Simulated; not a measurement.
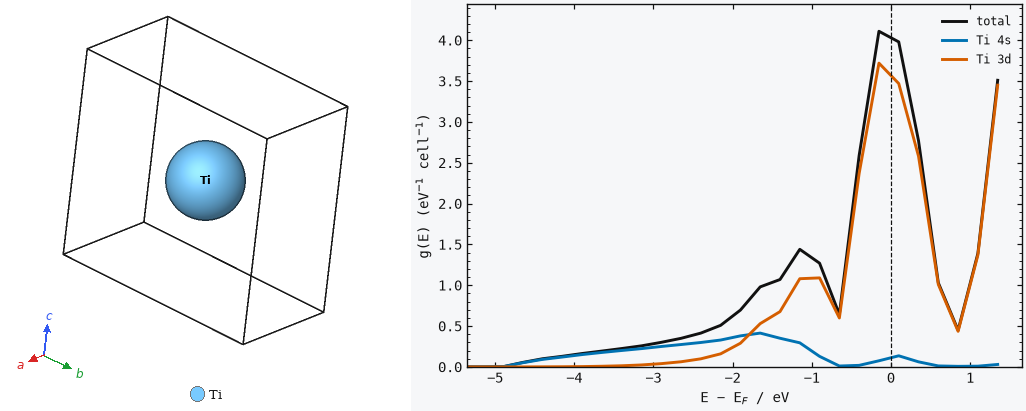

Density of states, beside the structure. Energies are counted from the Fermi level. The partial curves are projected on Löwdin-orthogonalised atomic shells.

The material is Ti, space group P-1, 1 atom in the cell, a cell with substituted atoms.

DFT with PBE, PAW plane waves, no spin polarisation, 7×7×6 k mesh, 420 eV cutoff.

### Metal or insulator, and how many states lie at the Fermi level?

It is a metal. The density of states at the Fermi level is about 4 per eV and cell (mean within 0.25 eV).

### Which states dominate at the Fermi level?

By projected weight, the states within 0.3 eV of the Fermi level are Ti 3d almost alone.

The structure was built from a prototype or by substitution, so it need not be a known phase. The cell is at −20 GPa in this functional. The run has no spin polarisation, and a density of states this high at the Fermi level may favour a magnetic state.

Timing: the run behind this took 8.9 s (wall time) on 2 threads (processor not recorded). The program was a development build.
